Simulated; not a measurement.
# Dielectric response of SrO (110) films

How well do thin rocksalt SrO (110) films screen a perpendicular field?

Main program and level: unnamed code; plane-wave DFT, PBE, built-in PAW, in the first sound run; inputs show where later runs differ.

## (1) Starting point

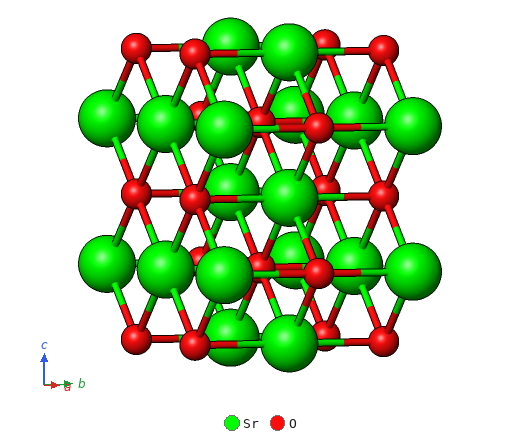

The cell as given, from the side, with the c axis up (strontium green, oxygen red). 2×1×1 cells are drawn. Some periodic images of atoms are drawn too.

The cell holds 10 atoms: 5 Sr and 5 O. Its edges and angles: a = 3.649 Å, b = 5.160 Å, c = 25.297 Å, α = 90.0°, β = 90.0°, γ = 90.0°. It derives from SrO (rocksalt SrO). Vacuum lies along c.

## (2) Relaxation, 10 atoms, units 5

The structure is relaxed first, because levels and dipoles at a surface follow the positions of the outer atoms.

input.yaml

```yaml
crystal:
  lattice:
    - [3.64867099, 0.0, 0.0]
    - [0.0, 5.16, 0.0]
    - [0.0, 0.0, 25.2973419818]
  atoms:
    - { symbol: Sr, position: [0.5, 0.5, 0.3557686023] }
    - { symbol: O, position: [0.5, 0.0, 0.3557686023] }
    - { symbol: Sr, position: [0.0, 0.0, 0.4278843012] }
    - { symbol: O, position: [0.0, 0.5, 0.4278843012] }
    - { symbol: Sr, position: [0.5, 0.5, 0.5] }
    - { symbol: O, position: [0.5, 0.0, 0.5] }
    - { symbol: Sr, position: [0.0, 0.0, 0.5721156988] }
    - { symbol: O, position: [0.0, 0.5, 0.5721156988] }
    - { symbol: Sr, position: [0.5, 0.5, 0.6442313977] }
    - { symbol: O, position: [0.5, 0.0, 0.6442313977] }
kpoints:
  mp_grid: { grid: [8, 6, 1] }
hamiltonian:
  xc: pbe
scf:
  occupations: { method: fixed }
  convergence: { dr2_threshold: 1.0e-09 }
efield:
  axis: 3
  dipole_correction: true
  ramp_position: 0.97
  ramp_width: 0.06
relax:
  f_tol: 0.003
  max_steps: 100
output:
  write_potential: true
  write_density: true
  volumetric_format: npy
```

Started as:

```console
dft run input.yaml --threads 16 --pin off --max-ram 32768MiB --backend cpu --events-out ev --progress --plain --runs-dir out
```

Numbers of over 12 decimals in the logs are rounded to 6 here.

Output:

```text
Engine: dft, aarch64-unknown-linux-gnu
Pseudopotentials: kind: paw
Pseudopotential: Sr, paw, valence charge 10, recommended cutoff 420 eV (normal), Sr.paw
Pseudopotential: O, paw, valence charge 6, recommended cutoff 420 eV (normal), O.paw
Functional definition: PBE
  parameter kappa = 0.804
  parameter beta = 0.066725
  exchange = pbe_x(kappa = kappa, mu = beta*pi^2/3)
  correlation = pbe_c(beta = beta)
Crystal: 10 atoms, lattice volume = 476.277 Å³
Basis set: ecut = 420 eV, 9317 PW (Γ), exchange–correlation on 50×72×360 points (8 copies of the dense FFT grid, shifted against one another)
Bands: 50, of which v1, the nominal top of the filled ones, is band 40 counted from 1 (39 counted from 0)
Symmetry: 4 space group operations
k-points: 20 of 48
Non-local potential: Sr, projectors of the file, l = 0: 3, l = 1: 2, l = 2: 2
Non-local potential: O, projectors of the file, l = 0: 2, l = 1: 2, l = 2: 1
PAW form: soft (Blöchl's): semilocal exchange-correlation on the pseudo side does not see the compensation charge
PAW one-centre angular grid: Sr, 110 points (default); XC on 64 Gauss nodes
PAW one-centre angular grid: O, 110 points (default); XC on 64 Gauss nodes
Initial density: superposition of atomic densities (neutral atoms: chi_scale 0, normalization atom), corrected by the library's trained network
Initial wavefunctions: pseudopotential atomic-orbital guess
Functional: x = pbe(κ = 0.804, μ = 0.219515), c = pbe(β = 0.066725)
SCF iter   1: F=—  HF=-20570.020522 eV  |F-HF|=—  |Δ(HF+E_count)|=         —  Δρ=1.60e-3  dr2=4.07e-2  ethr=1.77e-3  p=0.000 e·Å  D=5.37e-14 V/Å  ΔV_dip=-0.00 eV  dr2_dipole=6.62e-10  V_vac-E_F(+/−)=3.18/3.18 eV  ⟨swp⟩=6.4  Hψ=5053  notcnv=0  defer=164
efield: sawtooth ramp at fractional position 0.9700 (set: `efield.ramp_position`, or a place that a band, a saddle search or an elastic batch's reference lends), width 0.0600; the density the first Hamiltonian is built on has a dipole p = 0.000 e·Å; the dipole correction subtracts the counter field D = 5.37e-14 V/Å, which shifts the + side's vacuum level by -0.00 eV against the − side's; the planar-averaged density in the ramp window peaks in size at 4.5e-6 e/Å³
preconditioner: auto → Resta (q_TF=auto, 2.027 Å⁻¹)  ε∞=2.1  [insulator: Δε(μ)=1.455 eV  Ē_g=13.686 eV  n_scr=60 (ndim 8)  ℏωp=14.2 eV  f_vac=0.586  ε∞_Penn≈2.1  vacuum switching on, ρ_ref=1.4e-2 e/Å³]
SCF iter   2: F=—  HF=-20570.025811 eV  |F-HF|=—  |Δ(HF+E_count)|=   5.29e-3  Δρ=2.23e-3  dr2=2.19e-2  ethr=5.08e-5  p=0.000 e·Å  D=5.59e-6 V/Å  ΔV_dip=-0.00 eV  dr2_dipole=6.37e-10  V_vac-E_F(+/−)=3.11/3.11 eV  ⟨swp⟩=5.0  Hψ=2354  notcnv=0  defer=161
density mixer auto → msr1: gapped (density of states about μ 0.12 of a free-electron gas's, 60 screened modes)
SCF iter   3: F=—  HF=-20570.022495 eV  |F-HF|=—  |Δ(HF+E_count)|=   3.32e-3  Δρ=3.53e-4  dr2=1.05e-3  ethr=2.74e-5  p=0.000 e·Å  D=2.53e-6 V/Å  ΔV_dip=-0.00 eV  dr2_dipole=1.92e-10  V_vac-E_F(+/−)=3.18/3.18 eV  ⟨swp⟩=3.0  Hψ=1401  notcnv=0  defer=160
SCF iter   4: F=—  HF=-20570.023078 eV  |F-HF|=—  |Δ(HF+E_count)|=   5.82e-4  Δρ=2.02e-4  dr2=2.17e-4  ethr=1.32e-6  p=-0.000 e·Å  D=-1.40e-6 V/Å  ΔV_dip=0.00 eV  dr2_dipole=3.82e-11  V_vac-E_F(+/−)=3.17/3.17 eV  ⟨swp⟩=2.5  Hψ=1338  notcnv=0  defer=160
SCF iter   5: F=—  HF=-20570.023299 eV  |F-HF|=—  |Δ(HF+E_count)|=   2.21e-4  Δρ=2.05e-4  dr2=1.76e-4  ethr=2.71e-7  p=0.000 e·Å  D=1.61e-6 V/Å  ΔV_dip=-0.00 eV  dr2_dipole=1.18e-10  V_vac-E_F(+/−)=3.15/3.15 eV  ⟨swp⟩=2.4  Hψ=1673  notcnv=0  defer=160
SCF iter   6: F=—  HF=-20570.023268 eV  |F-HF|=—  |Δ(HF+E_count)|=   3.07e-5  Δρ=3.02e-5  dr2=3.70e-6  ethr=2.20e-7  p=0.000 e·Å  D=2.56e-8 V/Å  ΔV_dip=-0.00 eV  dr2_dipole=7.16e-13  V_vac-E_F(+/−)=3.15/3.15 eV  ⟨swp⟩=2.0  Hψ=1207  notcnv=0  defer=159
SCF iter   7: F=—  HF=-20570.023040 eV  |F-HF|=—  |Δ(HF+E_count)|=   2.28e-4  Δρ=7.34e-6  dr2=2.64e-7  ethr=4.63e-9  p=-0.000 e·Å  D=-7.91e-7 V/Å  ΔV_dip=0.00 eV  dr2_dipole=4.05e-12  V_vac-E_F(+/−)=3.15/3.15 eV  ⟨swp⟩=2.5  Hψ=1609  notcnv=0  defer=158
SCF iter   8: F=—  HF=-20570.023040 eV  |F-HF|=—  |Δ(HF+E_count)|=   2.87e-7  Δρ=5.78e-6  dr2=1.46e-7  ethr=3.30e-10  p=-0.000 e·Å  D=-3.96e-8 V/Å  ΔV_dip=0.00 eV  dr2_dipole=3.79e-12  V_vac-E_F(+/−)=3.15/3.15 eV  ⟨swp⟩=2.3  Hψ=1602  notcnv=0  defer=159
SCF iter   9: F=—  HF=-20570.023040 eV  |F-HF|=—  |Δ(HF+E_count)|=   1.06e-8  Δρ=1.58e-6  dr2=9.36e-9  ethr=1.83e-10  p=0.000 e·Å  D=7.89e-8 V/Å  ΔV_dip=-0.00 eV  dr2_dipole=1.03e-12  V_vac-E_F(+/−)=3.15/3.15 eV  ⟨swp⟩=2.0  Hψ=1555  notcnv=0  defer=159
SCF iter  10: F=-20570.023040 eV  HF=-20570.023040 eV  |F-HF|=9.46e-11  |Δ(HF+E_count)|=   8.52e-9  Δρ=4.32e-7  dr2=7.94e-10  ethr=1.25e-12  p=-0.000 e·Å  D=-1.75e-7 V/Å  ΔV_dip=0.00 eV  dr2_dipole=2.39e-12  V_vac-E_F(+/−)=3.15/3.15 eV  ⟨swp⟩=8.0  Hψ=7053  notcnv=0
SCF 1 converged in 10 iterations: F = -20570.023040 eV  dr2 = 7.94e-10
  greatest PAW one-centre occupation: 0.987 electrons in one spin orbital (limit 2), on the Sr atom at site 6 (counted from 0), in its partial waves of l = 0
relax step   1: F+E_penalty+E_count = -20570.02303992 eV  Δ(F+E_penalty+E_count) = +0.000e0 eV  max|allowed force component| = 9.038e-1 eV/Å  Δτ_max = 0.0000 Å  (10 SCF iters, accepted)
Initial density: handed on by an earlier stage of this run
Initial wavefunctions: those handed on with the density
iter 1 solved again at ethr=1.42e-3 eV; its pass at ethr=3.10e-3 eV (dr2=1.14e0 eV) is discarded
SCF iter   1: F=—  HF=-20570.665673 eV  |F-HF|=—  |Δ(HF+E_count)|=         —  Δρ=1.03e-2  dr2=1.13e0  ethr=1.42e-3  p=-0.000 e·Å  D=-1.75e-7 V/Å  ΔV_dip=0.00 eV  dr2_dipole=1.56e-11  V_vac-E_F(+/−)=3.56/3.56 eV  ⟨swp⟩=1.0  Hψ=4274  notcnv=0  defer=145
efield: sawtooth ramp at fractional position 0.9700 (set: `efield.ramp_position`, or a place that a band, a saddle search or an elastic batch's reference lends), width 0.0600; the density the first Hamiltonian is built on has a dipole p = -0.000 e·Å; the dipole correction subtracts the counter field D = -1.75e-7 V/Å, which shifts the + side's vacuum level by +0.00 eV against the − side's; the planar-averaged density in the ramp window peaks in size at 1.3e-6 e/Å³
preconditioner: auto → Resta (q_TF=auto, 2.027 Å⁻¹)  ε∞=2.1  [insulator: Δε(μ)=2.061 eV  Ē_g=13.838 eV  n_scr=60 (ndim 8)  ℏωp=14.2 eV  f_vac=0.592  ε∞_Penn≈2.1  vacuum switching on, ρ_ref=1.4e-2 e/Å³]
[...]
SCF 3 converged in 11 iterations: F = -20570.309293 eV  dr2 = 4.98e-10
relax step   3: F+E_penalty+E_count = -20570.30929300 eV  Δ(F+E_penalty+E_count) = -4.089e-2 eV  max|allowed force component| = 3.396e-1 eV/Å  Δτ_max = 0.0926 Å  (11 SCF iters, accepted)
[...]
relax step   4: F+E_penalty+E_count = -20570.33441048 eV  Δ(F+E_penalty+E_count) = -2.512e-2 eV  max|allowed force component| = 1.073e-1 eV/Å  Δτ_max = 0.0601 Å  (10 SCF iters, accepted)
[...]
relax step   5: F+E_penalty+E_count = -20570.33662230 eV  Δ(F+E_penalty+E_count) = -2.212e-3 eV  max|allowed force component| = 1.881e-2 eV/Å  Δτ_max = 0.0142 Å  (9 SCF iters, accepted)
SCF iter   1: F=—  HF=-20570.336959 eV  |F-HF|=—  |Δ(HF+E_count)|=         —  Δρ=7.65e-5  dr2=1.32e-4  ethr=7.86e-7  p=-0.000 e·Å  D=-1.32e-7 V/Å  ΔV_dip=0.00 eV  dr2_dipole=9.44e-13  V_vac-E_F(+/−)=3.04/3.04 eV  ⟨swp⟩=2.6  Hψ=1687  notcnv=0  defer=160
efield: sawtooth ramp at fractional position 0.9700 (set: `efield.ramp_position`, or a place that a band, a saddle search or an elastic batch's reference lends), width 0.0600; the density the first Hamiltonian is built on has a dipole p = -0.000 e·Å; the dipole correction subtracts the counter field D = -1.32e-7 V/Å, which shifts the + side's vacuum level by +0.00 eV against the − side's; the planar-averaged density in the ramp window peaks in size at 1.2e-6 e/Å³
preconditioner: auto → Resta (q_TF=auto, 2.027 Å⁻¹)  ε∞=2.1  [insulator: Δε(μ)=1.569 eV  Ē_g=13.453 eV  n_scr=60 (ndim 8)  ℏωp=14.2 eV  f_vac=0.593  ε∞_Penn≈2.1  vacuum switching on, ρ_ref=1.3e-2 e/Å³]
SCF iter   2: F=—  HF=-20570.336918 eV  |F-HF|=—  |Δ(HF+E_count)|=   4.11e-5  Δρ=3.19e-5  dr2=6.30e-6  ethr=1.65e-7  p=0.000 e·Å  D=7.30e-8 V/Å  ΔV_dip=-0.00 eV  dr2_dipole=5.99e-15  V_vac-E_F(+/−)=3.04/3.04 eV  ⟨swp⟩=2.0  Hψ=1460  notcnv=0  defer=120  κ⁻¹=1.0e0(r=1)
density mixer auto → broyden: gapped, where msr1 would fit the directions that read negative (density of states about μ 0.11 of a free-electron gas's, 60 screened modes)
SCF iter   3: F=—  HF=-20570.336681 eV  |F-HF|=—  |Δ(HF+E_count)|=   2.37e-4  Δρ=1.96e-5  dr2=1.75e-6  ethr=7.88e-9  p=0.000 e·Å  D=8.69e-8 V/Å  ΔV_dip=-0.00 eV  dr2_dipole=3.73e-14  V_vac-E_F(+/−)=3.04/3.04 eV  ⟨swp⟩=2.4  Hψ=1580  notcnv=0  defer=69  κ⁻¹=6.7e-2(r=2)
SCF iter   4: F=—  HF=-20570.336680 eV  |F-HF|=—  |Δ(HF+E_count)|=   2.99e-7  Δρ=8.01e-6  dr2=2.79e-7  ethr=2.19e-9  p=0.000 e·Å  D=5.45e-8 V/Å  ΔV_dip=-0.00 eV  dr2_dipole=1.14e-15  V_vac-E_F(+/−)=3.04/3.04 eV  ⟨swp⟩=2.0  Hψ=1412  notcnv=0  defer=70  κ⁻¹=6.6e-3(r=3)
SCF iter   5: F=—  HF=-20570.336680 eV  |F-HF|=—  |Δ(HF+E_count)|=   2.29e-8  Δρ=2.59e-6  dr2=2.06e-8  ethr=3.49e-10  p=0.000 e·Å  D=3.82e-8 V/Å  ΔV_dip=-0.00 eV  dr2_dipole=1.61e-14  V_vac-E_F(+/−)=3.04/3.04 eV  ⟨swp⟩=2.0  Hψ=1586  notcnv=0  defer=70  κ⁻¹=4.2e-4(r=4)
SCF iter   6: F=—  HF=-20570.336680 eV  |F-HF|=—  |Δ(HF+E_count)|=   1.96e-9  Δρ=1.46e-6  dr2=6.41e-9  ethr=2.57e-11  p=0.000 e·Å  D=6.30e-8 V/Å  ΔV_dip=-0.00 eV  dr2_dipole=5.96e-16  V_vac-E_F(+/−)=3.04/3.04 eV  ⟨swp⟩=2.1  Hψ=1468  notcnv=0  defer=71  κ⁻¹=9.1e-5(r=5)
SCF iter   7: F=-20570.336680 eV  HF=-20570.336680 eV  |F-HF|=5.09e-11  |Δ(HF+E_count)|=   1.51e-9  Δρ=2.65e-7  dr2=3.78e-10  ethr=1.25e-12  p=0.000 e·Å  D=7.82e-8 V/Å  ΔV_dip=-0.00 eV  dr2_dipole=4.27e-15  V_vac-E_F(+/−)=3.05/3.05 eV  ⟨swp⟩=6.5  Hψ=6696  notcnv=0
SCF 6 converged in 7 iterations: F = -20570.336680 eV  dr2 = 3.78e-10
relax step   6: F+E_penalty+E_count = -20570.33668035 eV  Δ(F+E_penalty+E_count) = -5.806e-5 eV  max|allowed force component| = 9.816e-4 eV/Å  Δτ_max = 0.0015 Å  (7 SCF iters, accepted)
NSCF: frozen V_eff on 20 k-points
the band table was solved once a step of the walk had ended and its energy, with any forces and stress, was formed, with the checks that follow a solve (6173 applications of the Hamiltonian). They found nothing against the state; the energy, forces and stress were not computed again (output.eigenvalues in the input reference)
WARN: The output density's exchange-correlation potential varies sharply where the density is thin. Do not read a vacuum level from v_tot or v_xc, or from such a field of the output density. On a cell that repeats whose density bears no net charge and no dipole along the vacuum's axis use v_es (v_loc + v_h of the components); under efield.dipole_correction with no amplitude use v_es + v_field, which holds any externa [...]
SCF converged after 7 iterations
Stability not checked: this state was not tested for a lower state beside it, because the mixer in use, unlike msr1, does not test its closes by its own steps (another_mixer; see scf.mixing.algorithm and scf.lower_state_search)
Free energy (F): -20570.336680 eV
Harris-Foulkes:  -20570.336680 eV  (|F-HF|=5.09e-11)
Internal energy: -20570.336680 eV  (E = F + TS)
E sigma→0 (E₀):  -20570.336680 eV
Fermi energy:    1.153145 eV
Dipole field:    D = 0.000000 V/Å  (p = 0.000000 e·Å, saw-weighted, corrected)
Work function:   Φ+ = 3.0450 eV   Φ− = 3.0450 eV
Levels:          The Fermi level and band energies are counted from a zero that moves with the ramp; work functions are not
--- Per-component energies (eV) ---
  E_band       = -899.620702
  E_kinetic    = 2107.977963
  E_local      = -58630.876923  (includes V_loc(G=0)·N_el)
  E_nonlocal   = 1249.736938
  E_hartree    = 28021.947997
  E_xc         = -1243.875013
  E_vxc        = -1291.771468  (∫ρ·V_xc dr)
  E_paw        = -14261.087227  (= ΣΔE_a)
  E_vpaw       = -378.593876  (= ΣTr[D̂ρ^β])
  E_aug_tail   = 0.011997  (compensation charges beyond the density's cutoff)
  E_efield     = 0.000000  (sawtooth field / dipole correction)
  E_vefield    = -0.000000  (∫n·V_field dr)
  E_ewald      = 22185.827588
  E_smearing   = -0.000000  (= −TS)
  E_closure    = -0.000000  (closes the sum)
  Σ components = -20570.336680   (vs F -20570.336680, Δ=0.00e0)
--- Forces (eV/Å), atoms counted from 1 ---
  atom   1  Sr     0.00000000    -0.00000000    -0.00010052
  atom   2  O      0.00000000    -0.00000000    -0.00016778
  atom   3  Sr     0.00000000    -0.00000000    -0.00068258
  atom   4  O      0.00000000    -0.00000000    -0.00098019
  atom   5  Sr     0.00000000    -0.00000000    -0.00000202
  atom   6  O      0.00000000     0.00000000     0.00000190
  atom   7  Sr     0.00000000     0.00000000     0.00068144
  atom   8  O      0.00000000     0.00000000     0.00098161
  atom   9  Sr     0.00000000     0.00000000     0.00010083
  atom  10  O      0.00000000     0.00000000     0.00016742
  max |Σ_I F_I| component: 1.11e-7 eV/Å
--- Band table (eV; the first three rows and the last of 20) ---
  k-point 0: bands = [... 36 lower, 0.7850, 0.8033, 0.9035, 1.1531, 2.7258, 2.9134, 3.8112, 4.2343, ... 6 higher]
  k-point 1: bands = [... 36 lower, 0.4578, 0.8003, 0.8731, 1.1224, 2.8849, 3.0354, 3.9130, 4.3842, ... 6 higher]
  k-point 2: bands = [... 36 lower, 0.2469, 0.7454, 0.8143, 1.0637, 3.2145, 3.3279, 4.1196, 4.7948, ... 6 higher]
  k-point 19: bands = [... 36 lower, 0.3236, 0.5490, 0.7279, 0.7732, 4.8040, 4.8058, 5.9599, 5.9722, ... 6 higher]
--- Relaxed structure (6 steps of the walk, 6 accepted, 0 SCFs on fresh bases) ---
  F+E_penalty+E_count = -20570.33668035 eV   max|allowed force component| = 9.816e-4 eV/Å
  atoms:
    - { symbol: Sr, position: [0.5, 0.500000, 0.358226] }
    - { symbol: O, position: [0.5, 1.5898959590511022e-18, 0.361611] }
    - { symbol: Sr, position: [0.0, -8.416015676523587e-19, 0.424792] }
    - { symbol: O, position: [0.0, 0.500000, 0.423181] }
    - { symbol: Sr, position: [0.5, 0.500000, 0.500000] }
    - { symbol: O, position: [0.5, 0, 0.500000] }
    - { symbol: Sr, position: [0.0, 8.41601727076119e-19, 0.575208] }
    - { symbol: O, position: [0.0, 0.500000, 0.576819] }
    - { symbol: Sr, position: [0.5, 0.500000, 0.641774] }
    - { symbol: O, position: [0.5, -1.589895206325584e-18, 0.638389] }
```

Wall time 17 s (16 threads of Arm Neoverse V2, shared host); peak memory 2 GiB.

Relaxation path:

```csv
step,energy less that of the first step (eV),largest force component (eV/Å)
1,0.0000,0.9038
2,-0.2454,0.8177
3,-0.2863,0.3396
4,-0.3114,0.1073
5,-0.3136,0.0188
6,-0.3136,0.0010
```

Forces are held to the 4 operations that the run works with; a distortion that breaks them can't arise in this run.

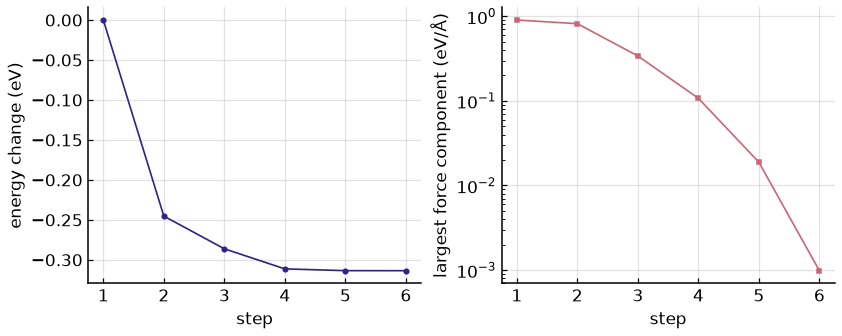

Energy and largest force along the relaxation.

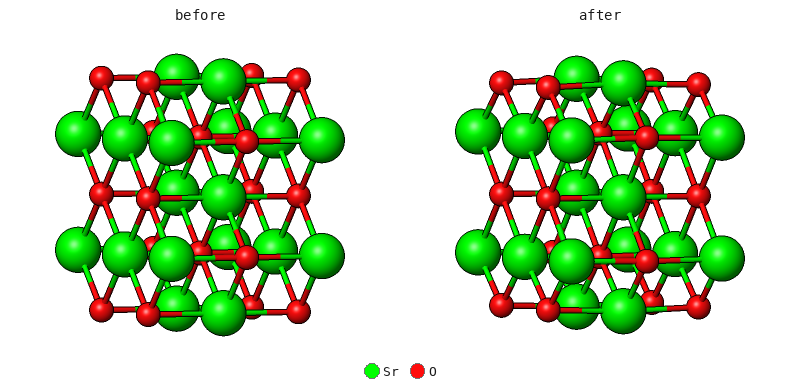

Before and after, at one scale.

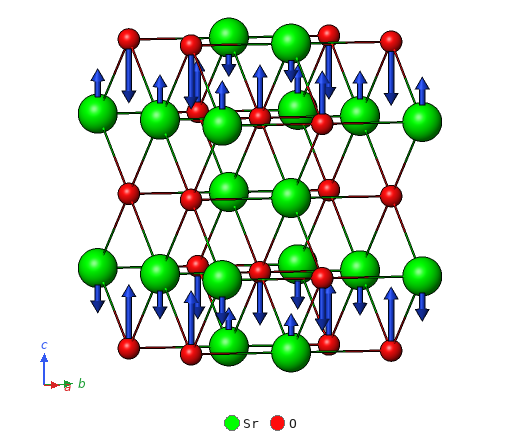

Displacements in the relaxation, exaggerated; the longest in the cell stands for 0.15 Å. 2×1×1 cells are drawn. Some periodic images of atoms are drawn too.

The atoms that moved most (Å):

```csv
atom,dx,dy,dz,length
O2,0.000,0.000,0.148,0.148
O10,0.000,0.000,-0.148,0.148
O4,0.000,0.000,-0.119,0.119
O8,0.000,0.000,0.119,0.119
Sr7,0.000,0.000,0.078,0.078
Sr3,0.000,0.000,-0.078,0.078
Sr9,0.000,0.000,-0.062,0.062
Sr1,0.000,0.000,0.062,0.062
```

This step gave:

```yaml
gap_on_the_k_mesh: 1.573 eV
dipole_along_the_normal: 5.58e-8 e·Å
ionisation_energy_upper_face: 3.045 eV
electron_affinity_upper_face: 1.472 eV
```

Running mean over 1.824 Å of the planar mean; the ramp of the sawtooth is left out. The electron's electrostatic potential energy less the highest filled level by z:

```csv
z (Å),electron's electrostatic potential energy less the highest filled level (eV)
4,3.04
5,3.04
6,3.02
7,2.82
8,-0.319
9,-6.07
10,-7.63
11,-6.24
12,-5.91
13,-6.22
14,-5.94
15,-7.19
16,-6.61
17,-2.76
18,2.59
19,3.00
20,3.04
21,3.04
22,3.04
```

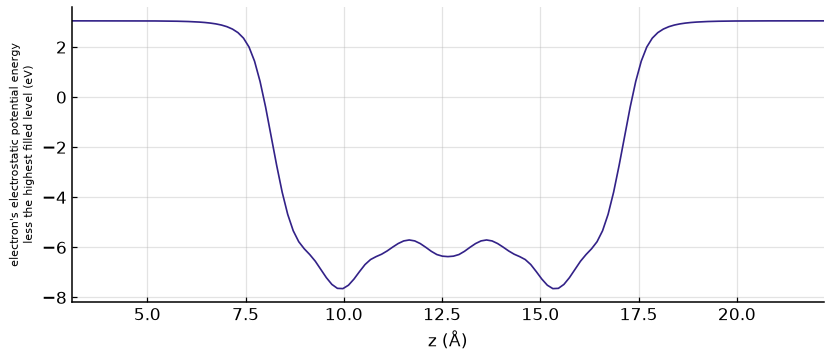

Electron's electrostatic potential energy less the highest filled level against z.

The relaxation took 6 steps and lowered the energy by 0.31 eV; the largest force on the free atoms ends at 9.8e-4 eV/Å.

The gap is 1.57 eV, with the valence edge 3.05 eV and the conduction edge 1.47 eV under the upper vacuum level.

(Continued in part 2 of 7.)

[Logs are printed without paths, hosts, clocks, repeated set-up lines and the standing remarks that a program may print on its own settings, such as how far it seeks lower states.]

[Hosts, paths, dates, database ids (printed as entryN), source tags and the programs' standing remarks are cut or masked in the printed files.]

[Maps of the electrostatic potential energy from the program leave out the sawtooth potential of an applied field or a dipole correction, so their vacuum need not be flat; planar profiles and work functions include it.]
